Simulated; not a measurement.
# Dielectric response of Ga2O3 (0001) films, part 2 of 7

How well do thin corundum Ga2O3 (0001) films screen a perpendicular field?

Plane-wave DFT, PBE, built-in PAW.

So far. Step 2 (Relaxing the film, 15 atoms, units 3): The gap is 2.91 eV, with the valence edge 6.82 eV and the conduction edge 3.90 eV under the upper vacuum level.

**3. The relaxed film, single point, 15 atoms, units 3**

The film was relaxed beforehand; a single point on the relaxed positions gives its levels and potential.

Input file input.yaml:

```yaml
crystal:
  lattice:
    - [4.9799999995, 0.0, 0.0]
    - [-2.4899999998, 4.3128065104, 0.0]
    - [0.0, 0.0, 24.1330333333]
  atoms:
    - { symbol: Ga, position: [0.6666666667, 0.3333333333, 0.4024107679] }
    - { symbol: O, position: [0.3018756856, -0.0185160563, 0.4042529492] }
    - { symbol: O, position: [0.0185160563, 0.3203917419, 0.4042529492] }
    - { symbol: O, position: [0.6796082581, 0.6981243144, 0.4042529492] }
    - { symbol: Ga, position: [0.3333333333, 0.6666666667, 0.4430939862] }
    - { symbol: Ga, position: [0.0, 0.0, 0.4560738942] }
    - { symbol: O, position: [0.0168499573, 0.6666666533, 0.4999999945] }
    - { symbol: O, position: [0.3333333467, 0.350183304, 0.4999999945] }
    - { symbol: O, position: [0.649816696, 0.9831500427, 0.4999999945] }
    - { symbol: Ga, position: [0.6666666667, 0.3333333333, 0.54392611] }
    - { symbol: Ga, position: [0.3333333333, 0.6666666667, 0.5569060179] }
    - { symbol: O, position: [0.9870584055, 0.3518493868, 0.5957470481] }
    - { symbol: O, position: [0.6481506132, 0.6352090187, 0.5957470481] }
    - { symbol: O, position: [0.3647909813, 0.0129415945, 0.5957470481] }
    - { symbol: Ga, position: [0.0, 0.0, 0.5975892481] }
kpoints:
  mp_grid: { grid: [6, 6, 1] }
hamiltonian:
  xc: pbe
scf:
  occupations: { method: fixed }
  convergence: { dr2_threshold: 1.0e-09 }
efield:
  axis: 3
  dipole_correction: true
  ramp_position: 0.97
  ramp_width: 0.06
output:
  eigenvalues: true
  write_potential: true
  write_density: true
  volumetric_format: npy
```

The run is started by

```
$ dft run input.yaml --threads 16 --pin off --max-ram 32768MiB --backend cpu --events-out ev --progress --plain --runs-dir out
```

Numbers of over 12 decimals in the logs are rounded to 6 here.

Output:

```text
[...]
Crystal: 15 atoms, lattice volume = 518.324 Å³
Basis set: ecut = 420 eV, 10131 PW (Γ)
Bands: 81, of which v1, the nominal top of the filled ones, is band 66 counted from 1 (65 counted from 0)
Symmetry: 3 space group operations
k-points: 8 of 36 (time reversal used)
[...]
SCF iter   1: F=—  HF=-27807.105317 eV  |F-HF|=—  |Δ(HF+E_count)|=         —  Δρ=1.63e-3  dr2=2.04e-2  ethr=1.77e-3  p=0.000 e·Å  D=1.53e-7 V/Å  ΔV_dip=-0.00 eV  dr2_dipole=4.14e-10  V_vac-E_F(+/−)=6.57/6.57 eV  ⟨swp⟩=5.1  Hψ=2474  notcnv=0  defer=104
[...]
SCF iter   2: F=—  HF=-27807.111356 eV  |F-HF|=—  |Δ(HF+E_count)|=   6.04e-3  Δρ=9.88e-4  dr2=3.27e-3  ethr=1.55e-5  p=0.000 e·Å  D=4.25e-6 V/Å  ΔV_dip=-0.00 eV  dr2_dipole=1.68e-10  V_vac-E_F(+/−)=6.73/6.73 eV  ⟨swp⟩=3.1  Hψ=1349  notcnv=0  defer=104
density mixer auto → msr1: gapped (density of states about μ 0.01 of a free-electron gas's, 94 screened modes)
SCF iter   3: F=—  HF=-27807.113462 eV  |F-HF|=—  |Δ(HF+E_count)|=   2.11e-3  Δρ=4.13e-4  dr2=8.87e-4  ethr=2.48e-6  p=0.000 e·Å  D=1.91e-6 V/Å  ΔV_dip=-0.00 eV  dr2_dipole=7.95e-11  V_vac-E_F(+/−)=6.75/6.75 eV  ⟨swp⟩=3.0  Hψ=1149  notcnv=0  defer=104
[...]
SCF iter   9: F=-27807.115271 eV  HF=-27807.115271 eV  |F-HF|=7.42e-10  |Δ(HF+E_count)|=   4.03e-9  Δρ=4.18e-7  dr2=4.51e-10  ethr=1.00e-12  p=0.000 e·Å  D=2.25e-7 V/Å  ΔV_dip=-0.00 eV  dr2_dipole=1.46e-15  V_vac-E_F(+/−)=6.82/6.82 eV  ⟨swp⟩=17.2  Hψ=3279  notcnv=0
SCF 1 converged in 9 iterations: F = -27807.115271 eV  dr2 = 4.51e-10
[...]
SCF converged after 9 iterations
Free energy (F): -27807.115271 eV
[...]
Internal energy: -27807.115271 eV  (E = F + TS)
E sigma→0 (E₀):  -27807.115271 eV
Fermi energy:    -2.376342 eV
Dipole field:    D = 0.000000 V/Å  (p = 0.000001 e·Å, saw-weighted, corrected)
Work function:   Φ+ = 6.8155 eV   Φ− = 6.8154 eV
[...]
--- Band table (eV; the first three rows and the last of 8) ---
  k-point 0: bands = [... 62 lower, -2.4628, -2.4628, -2.4165, -2.4165, 0.5386, 1.8217, 3.4615, 4.1456, ... 11 higher]
  k-point 1: bands = [... 62 lower, -2.6885, -2.5660, -2.4714, -2.4555, 1.1491, 2.1313, 3.6262, 4.2587, ... 11 higher]
  k-point 2: bands = [... 62 lower, -2.8061, -2.7232, -2.6250, -2.5715, 2.2450, 2.6343, 3.8548, 4.1744, ... 11 higher]
  k-point 7: bands = [... 62 lower, -2.8749, -2.5581, -2.5521, -2.5521, 2.8627, 2.8627, 4.1676, 4.1676, ... 11 higher]
```

Run time: 4.1 s. Hardware: 16 threads of Arm Neoverse V1, shared host; peak memory 1.7 GiB; 61 s of CPU time.

In the SCF lines HF is the Harris–Foulkes energy and dr2 the Hartree energy of the density residual, in eV; the loop may stop once dr2 is under the threshold and the program's other checks hold. Hψ counts applications of the Hamiltonian.

Numbers from this step:

```yaml
dipole_along_the_normal: 7.37e-7 e·Å
ionisation_energy_upper_face: 6.815 eV
```

Running mean over 2.238 Å of the planar mean; the ramp of the sawtooth is left out. Electron's electrostatic potential energy less the highest filled level against z:

```csv
z (Å),electron's electrostatic potential energy less the highest filled level (eV)
4,6.82
6,6.81
8,6.20
10,-4.12
12,-3.02
14,-4.52
16,5.83
18,6.81
20,6.82
```

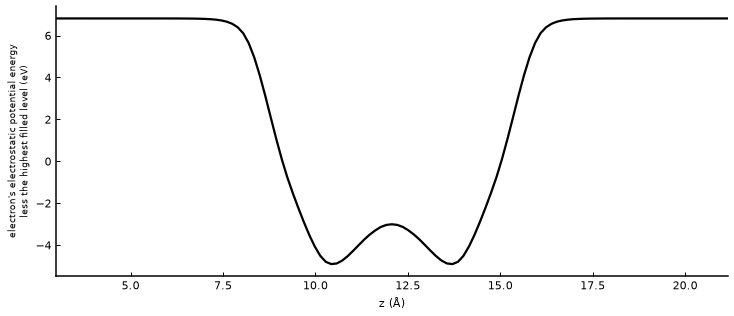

Electron's electrostatic potential energy less the highest filled level, plotted against z.

The gap is 2.91 eV, with the valence edge 6.82 eV and the conduction edge 3.90 eV under the upper vacuum level.

**4. Single point, 15 atoms, units 3, field 0.05 V/Å**

A sawtooth potential applies the field, turning back in the middle of the vacuum. With the dipole correction the typed value is the field outside the slab. The induced dipole is small, so the SCF threshold is tight.

Changes to input.yaml since step 3:

```diff
@@ -27,3 +27,3 @@
   occupations: { method: fixed }
-  convergence: { dr2_threshold: 1.0e-09 }
+  convergence: { dr2_threshold: 1.0e-10 }
 efield:
@@ -33,4 +33,4 @@
   ramp_width: 0.06
+  amplitude: 0.05
 output:
-  eigenvalues: true
   write_potential: true
```

Output:

```text
[...]
Crystal: 15 atoms, lattice volume = 518.324 Å³
Basis set: ecut = 420 eV, 10131 PW (Γ)
Bands: 81, of which v1, the nominal top of the filled ones, is band 66 counted from 1 (65 counted from 0)
Symmetry: 3 space group operations
k-points: 8 of 36 (time reversal used)
[...]
SCF iter   1: F=—  HF=-27821.139770 eV  |F-HF|=—  |Δ(HF+E_count)|=         —  Δρ=9.74e-2  dr2=4.78e1  ethr=3.10e-3  p=0.043 e·Å  D=1.49e-2 V/Å  ΔV_dip=-0.36 eV  dr2_dipole=2.51e-4  V_vac-E_F(+/−)=12.06/11.31 eV  ⟨swp⟩=5.0  Hψ=2369  notcnv=0  defer=99
[...]
SCF iter  14: F=-27807.116084 eV  HF=-27807.116084 eV  |F-HF|=0.00e0  |Δ(HF+E_count)|=  1.27e-10  Δρ=7.96e-8  dr2=1.55e-11  ethr=1.00e-12  p=0.032 e·Å  D=1.13e-2 V/Å  ΔV_dip=-0.27 eV  dr2_dipole=6.40e-14  V_vac-E_F(+/−)=7.21/6.38 eV  ⟨swp⟩=3.0  Hψ=1353  notcnv=0
SCF 1 converged in 14 iterations: F = -27807.116084 eV  dr2 = 1.55e-11
[...]
SCF converged after 14 iterations
[...]
Free energy (F): -27807.116084 eV
[...]
Internal energy: -27807.116084 eV  (E = F + TS)
E sigma→0 (E₀):  -27807.116084 eV
Fermi energy:    -2.375777 eV
Dipole field:    D = 0.011343 V/Å  (p = 0.032492 e·Å, saw-weighted, corrected)
Work function:   not extracted (applied field tilts the vacuum); planar V_es + V_field profile in the machine report
[...]
--- Band table (eV; the first three rows and the last of 8) ---
  k-point 0: bands = [... 62 lower, -2.4639, -2.4639, -2.4122, -2.4122, 0.5378, 1.8215, 3.4570, 4.0848, ... 11 higher]
  k-point 1: bands = [... 62 lower, -2.6881, -2.5681, -2.4722, -2.4520, 1.1479, 2.1313, 3.6226, 4.2426, ... 11 higher]
  k-point 2: bands = [... 62 lower, -2.8062, -2.7230, -2.6253, -2.5704, 2.2415, 2.6367, 3.8541, 4.1739, ... 11 higher]
  k-point 7: bands = [... 62 lower, -2.8702, -2.5590, -2.5579, -2.5450, 2.8233, 2.9017, 4.1594, 4.1750, ... 11 higher]
```

Run time: 5.1 s. Hardware: 16 threads; peak memory 1.7 GiB.

This step gave:

- gap on the k-mesh: 2.914 eV
- dipole along the normal: 0.03249 e·Å

The dipole is 0.0325 e·Å, and the gap on the mesh 2.914 eV.

**5. Atoms held, 15 atoms, units 3, field -0.05 V/Å**

Changes to input.yaml since step 4:

```diff
@@ -33,3 +33,3 @@
   ramp_width: 0.06
-  amplitude: 0.05
+  amplitude: -0.05
 output:
```

Output:

```text
[...]
Crystal: 15 atoms, lattice volume = 518.324 Å³
Basis set: ecut = 420 eV, 10131 PW (Γ)
Bands: 81, of which v1, the nominal top of the filled ones, is band 66 counted from 1 (65 counted from 0)
Symmetry: 3 space group operations
k-points: 8 of 36 (time reversal used)
[...]
k-point 0: bands = [... 62 lower, -2.4639, -2.4639, -2.4122, -2.4122, 0.5378, 1.8215, 3.4570, 4.0847, ... 11 higher]
  k-point 1: bands = [... 62 lower, -2.6881, -2.5681, -2.4722, -2.4520, 1.1479, 2.1313, 3.6226, 4.2426, ... 11 higher]
  k-point 2: bands = [... 62 lower, -2.8062, -2.7230, -2.6253, -2.5704, 2.2415, 2.6367, 3.8541, 4.1739, ... 11 higher]
  k-point 7: bands = [... 62 lower, -2.8702, -2.5590, -2.5579, -2.5450, 2.8233, 2.9017, 4.1594, 4.1750, ... 11 higher]
[key lines of the parts left out:]
SCF converged after 14 iterations
Free energy (F): -27807.116083 eV
Fermi energy:    -2.375777 eV
Dipole field:    D = -0.011343 V/Å  (p = -0.032491 e·Å, saw-weighted, corrected)
```

Wall time 5 s (16 threads); peak memory 1.7 GiB; 75 s of CPU time.

The dipole is -0.0325 e·Å, and the gap on the mesh 2.914 eV.

**6. Response with the atoms held, 15 atoms, units 3**

This step: plane-wave DFT, PBE, built-in PAW; response to a field along the normal, atoms held.

The two fields give this film's response with the atoms held: the electronic part.

Numbers from this step:

| Item | Value |
| --- | --- |
| equivalent conductor thickness p/(ε₀AE) | 5.475 Å |
| distance between the outer atoms | 4.710 Å |
| thickness | 6.715 Å |

Local field over the applied field, running mean. From the potentials at -0.05 and 0.05 V/Å; running mean over 2.238 Å, taken twice. Table of local field over applied field by z:

```csv
z (Å),local field over applied field
5,0.999
6,0.994
7,0.950
8,0.781
9,0.500
10,0.282
11,0.209
12,0.203
13,0.206
14,0.264
15,0.463
16,0.747
17,0.936
18,0.992
19,0.999
```

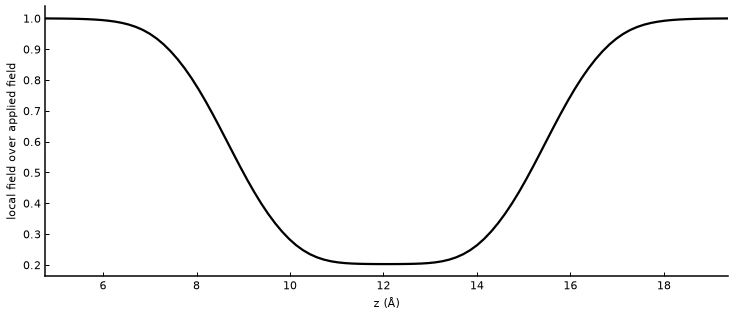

Local field over applied field against z.

The induced electron density oscillates, so the rows of the table below give means over windows of 2 Å about each position, cut where the curve ends. Its maxima inside the range that stand out by 2 % of the span (Å: e/Å³ per V/Å): 8.9: 0.00401, 9.8: 0.00111, 11.5: 0.00165, 12.2: 5.6e-4, 13.7: 0.00179, 14.6: -2.0e-4. Its minima: 9.5: 2.0e-4, 10.4: -0.00179, 11.9: -5.6e-4, 12.7: -0.00165, 14.3: -0.00111, 15.2: -0.00401.

Electrons, planar mean, per unit field. Induced electron density against z; means over each step:

```csv
z (Å),induced electron density (e/Å³ per V/Å)
6,2.5e-5
8,0.00155
10,3.8e-4
12,3.7e-5
14,-1.7e-4
16,-0.00179
18,-3.4e-5
```

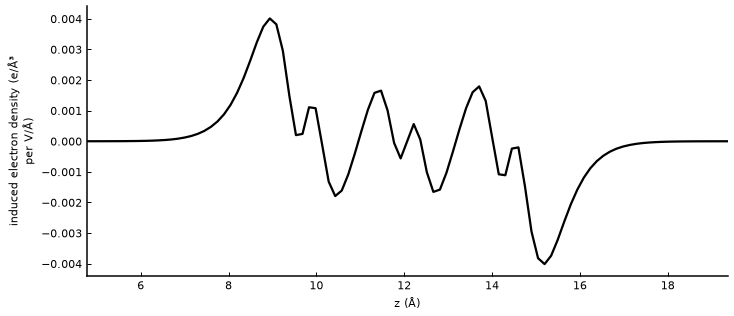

Induced electron density, plotted against z.

By hand: between -0.05 and 0.05 V/Å the dipole changes by 0.06498 e·Å, a slope of 0.6498 e·Å²/V. A perfect conductor of thickness t has p = ε₀AEt, so t = 180.95 × 0.6498 / 21.478 = 5.47 Å (e/ε₀ = 180.95 V·Å, A in Å²).

The induced dipole is that of a conductor 5.47 Å thick.

(Continued in part 3 of 7.)

[Logs are printed without paths, hosts, clocks, repeated set-up lines and the standing remarks that a program may print on its own settings, such as how far it seeks lower states.]

[Hosts, paths, dates, database ids (printed as entryN), source tags and the programs' standing remarks are cut or masked in the printed files.]

[Maps of the electrostatic potential energy from the program leave out the sawtooth potential of an applied field or a dipole correction, so their vacuum need not be flat; planar profiles and work functions include it.]
